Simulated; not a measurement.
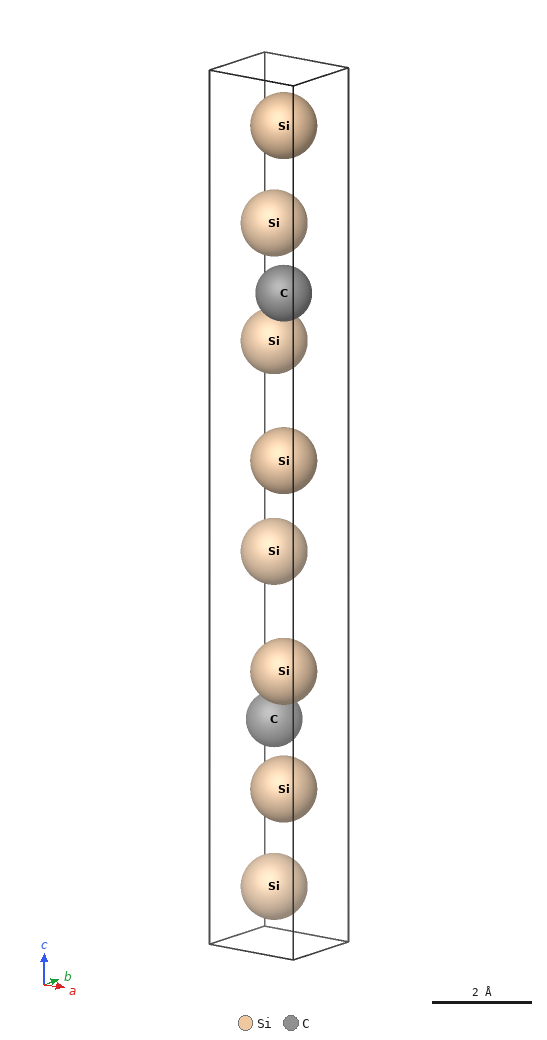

We look at a spheres-only model of the crystal slightly off an axis. The conventional unit cell is outlined; an atom on or near a face, edge or corner is repeated at each equivalent position. Cell: a = 2.85 Å, b = 2.85 Å, c = 17.98 Å, α = 90.00°, β = 90.00°, γ = 120.00°.

Provenance: a structure type filled with these elements by a generator (whether the compound takes this form wasn't checked). Earlier steps of the study may have refined or changed the cell and positions. A calculation with the program used it as input.

**What is this?**

The solid is Si$_{4}$C. Space group: P6_3/mmc (No. 194). Lattice: primitive hexagonal. Cell content 8 Si, 2 C; Z = 2. The C atoms are each bonded to six Si in a distorted trigonal prismatic arrangement at about 2.0 Å. Si takes two kinds of site: 4f with three C and one Si (about 2.0 Å to C, 2.4 Å to Si); 4f with no bonds drawn.

The calculation used DFT PBE, scalar-relativistic, plane waves, PAW, with E_cut = 420 eV, k-points on an 18×18×2 grid, Gaussian smearing of 0.1 eV, no spin polarisation.

**Classify it as metallic or gapped, with the value.**

No gap: in this calculation bands cross the Fermi level.

**How charged are the atoms, by the Bader scheme?**

Si +0.02 to +1.32 e; C -2.69 e.

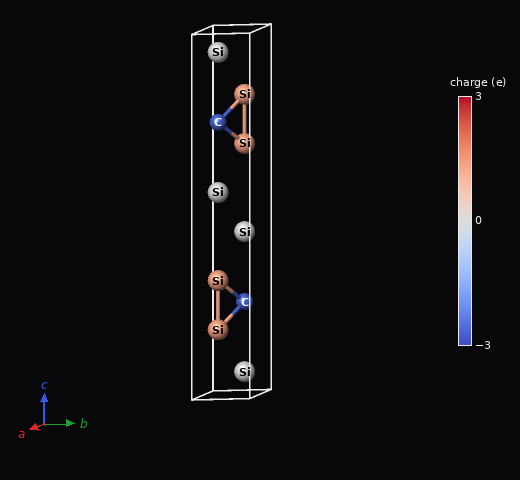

The atoms coloured by those charges. The run's cell of 10 atoms is drawn.

**Has the structure come to rest?**

Yes. The largest force is 0.01 eV/Å. The pressure is 0.0 GPa, close to zero.

Timing: the PBE single point behind this (10 atoms in its input) took 1.9 min on one thread of Intel Xeon Platinum 8488C (Sapphire Rapids), with a peak memory of 0.75 GiB. The command was `dft run input.yaml --threads 1 --pin off --max-ram 2560MiB --backend cpu --events-out ev --progress --plain --runs-dir out`. The host was shared, so the time is rough. The program was a development build.
